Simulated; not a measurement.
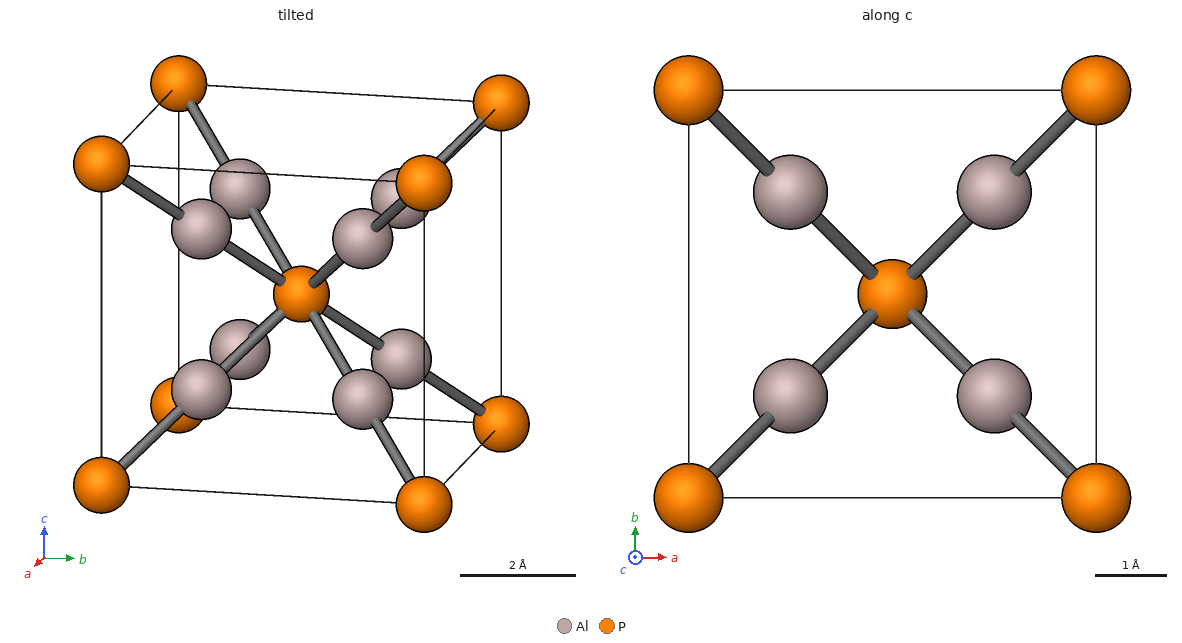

An orthographic ball-and-stick view of the structure, slightly off an axis and along the c axis. One conventional unit cell is framed, with atoms on its boundary repeated. Cell: a = 5.79 Å, b = 5.79 Å, c = 5.79 Å, α = 90.00°, β = 90.00°, γ = 90.00°.

The initial geometry was a structure type filled with these elements by a generator (whether the compound takes this form wasn't checked). Earlier steps of the study may have refined or changed the cell and positions. A calculation with the program used it as input.

Q: Summary of the structure:

A: The solid is Al₄P. The structure has Im-3m (No. 229) symmetry and a body-centred cubic lattice. One cell contains 8 Al, 2 P, 10 atoms in all. Each Al is bonded to two P in a linear arrangement at about 2.5 Å. P bonds to eight Al in a cubic arrangement at about 2.5 Å. The bonds build a three-dimensional framework.

Run with DFT PBE, scalar-relativistic, plane waves, PAW and these settings: plane waves up to 420 eV, k-points about 0.15 Å⁻¹ apart, Gaussian smearing of 0.1 eV, no spin polarisation.

Q: Metal or not?

A: No gap: in this calculation bands cross the Fermi level.

Q: List the Bader charges.

A: Al +0.73 e; P -2.92 e.

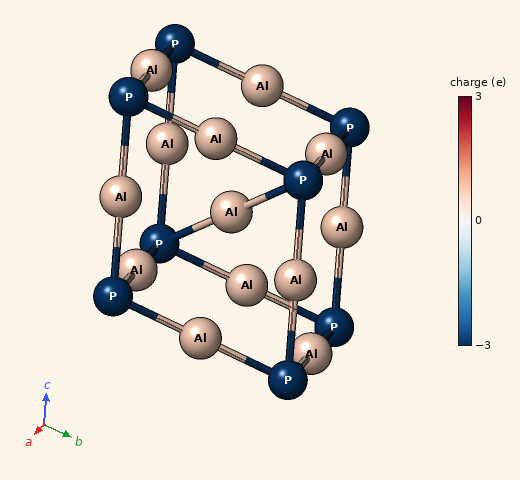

The atoms coloured by those charges. The run's cell of 5 atoms is drawn, so axes and origin can differ from the first picture.

Q: Can this geometry be taken as optimised?

A: Yes. All forces vanish to within 0.01 eV/Å. The pressure is 0.0 GPa, close to zero.

The PBE single point behind this (5 atoms in its input) took 75 s of wall time on one thread of Arm Neoverse V2, with a peak memory of 0.37 GiB. Command: `dft run input.yaml --threads 1 --pin off --max-ram 2560MiB --backend cpu --events-out ev --progress --plain --runs-dir out`. The host was shared, and the program was a development build.
